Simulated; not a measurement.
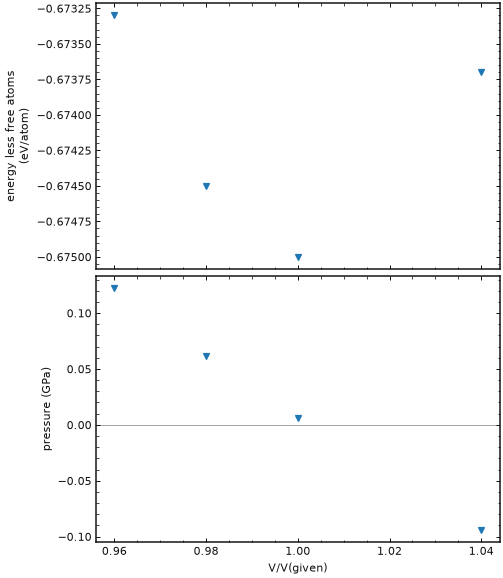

The picture above shows the energy less free atoms and pressure against V/V(given) for Sr, space group Fd-3m (No. 227).

Cell as given: a = 6.801 Å, b = 6.801 Å, c = 6.801 Å, α = 60.00°, β = 60.00°, γ = 60.00°; 2 atoms.

Calculation: periodic Kohn-Sham DFT of a crystal at fixed atoms, scaled to the stated factor times the given cell; pressure positive in compression, energy less spherical unpolarised free atoms. Level: PBE.

```
           setting              value
            method  all-electron LAPW
        relativity             scalar
            k mesh           11×11×11
       occupations        Fermi–Dirac
    smearing width            0.08 eV
basis error target    0.25 (meV/atom)
           nucleus           Gaussian
```

V(given) is 111.22 Å³/atom.

The point at V/V(given) 1.02 is left out of the plot. What does the calculation give there?

| V/V(given) | energy less free atoms (eV/atom) | pressure (GPa) |
| --- | --- | --- |
| 1.02 | −0.6747 | −0.046 |

Run times: 5 timed runs behind this (inputs of 2 atoms) needed 12 to 17 s of wall time each (median 12 s), on one thread (processor not recorded). The program was a development build.
